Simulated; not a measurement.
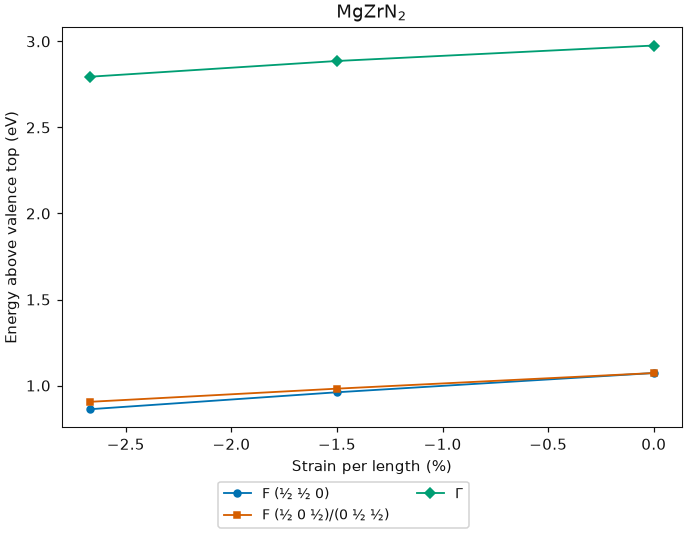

Lowest conduction level at each named k point, counted from the valence-band top at Γ.

System: MgZrN$_{2}$, space group R-3m, 4 atoms in the primitive cell, relaxed with r2SCAN; unstrained, a = 3.214 Å, c = 15.384 Å (hexagonal axes). The cell is strained along x with the other two lengths held, and the atoms are relaxed again with r2SCAN. Points keep the names of the unstrained cell; those that the strain makes unlike carry their reduced coordinates. Level of theory: PBE, built-in PAW set, no spin polarisation, no spin-orbit coupling, 10×10×10 k mesh, 420 eV cutoff.

How does the strain split the F points of the conduction band?

Answer. Unstrained, the F points are equivalent. At −2.67 % the lowest conduction level is 0.86 eV at F (½ ½ 0) and 0.91 eV at F (½ 0 ½)/(0 ½ ½) above the valence top, a splitting of 0.04 eV, or 16 meV for each 1 % of strain on average.

The values:
```
 strain  F (½ ½ 0) (eV)  F (½ 0 ½)/(0 ½ ½) (eV)  Γ (eV)
−2.67 %            0.86                    0.91    2.79
 −1.5 %            0.96                    0.98    2.89
    0 %            1.07                    1.07    2.98
```

The strain splits the twofold valence top at Γ, and levels count from its highest part. LDA, GGA and most meta-GGA functionals understate gaps. The cell was built by a generator and needn't be a form met in nature.

Run times: 3 timed runs behind this (PBE single point; inputs of 4 atoms) needed 1.8 to 14 s of wall time each, on 2 to 4 threads (processor not recorded). The program was a development build.
